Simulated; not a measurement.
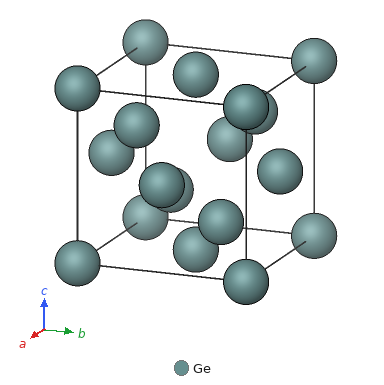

An orthographic spheres-only view of the structure, slightly off an axis. Atoms at the boundary of the conventional unit cell (the box) are drawn once for each face, edge or corner they touch.

Ge, diamond, space group Fd-3m (No. 227), a = 5.589 Å, b = 5.589 Å, c = 5.589 Å, α = 90.00°, β = 90.00°, γ = 90.00°. The cell started as a structure type filled with this element by a generator (whether the element takes this form wasn't checked). The cell was then strained or its atoms displaced on purpose. It was the input of a calculation with the program.

This one geometry was computed with an electronic-structure code (DFT, plane waves, PAW) at three levels of theory: r2SCAN, PBE and HSE06. It was relaxed with r2SCAN and then strained.

Which level gives the highest pressure at this volume, and what does that say about its equilibrium volume?

Answer. Highest: PBE (6.6 GPa), which points to the largest equilibrium volume. Lowest, with the smallest volume: r2SCAN (3.6 GPa). Levels within 0.5 GPa of each other can't be told apart.

How does the band gap change with the level of theory?

Answer. PBE: a gap of 0.30 eV, indirect; r2SCAN: a gap of 0.59 eV, indirect; HSE06: a gap of 0.94 eV, indirect.

Collect the results in a table.

Answer.
| level | cutoff (eV) | k-mesh of the run's cell | gap (eV) | pressure (GPa) |
| --- | --- | --- | --- | --- |
| r2SCAN | 500 | 8×8×8 | 0.59 | 3.6 |
| PBE | 420 | 8×8×8 | 0.30 | 6.6 |
| HSE06 | 420 | 6×6×6 | 0.94 | 4.1 |

Gaps are taken on the k-mesh, the band path or extra points of each run.

Wall times with 2 atoms in the input: PBE single point, 2 s; r2SCAN single point, 3.6 s; HSE06 single point, 2.3 min. They ran on 4 threads of Intel Xeon at 2.5 GHz (Skylake/Cascade Lake). Launch command: `dft run input.yaml --threads 4 --pin off --max-ram 4608MiB --backend cpu --events-out ev --progress --plain --runs-dir out`. Each time covers all that its run computed. The hosts were shared with other jobs. The program was a development build.
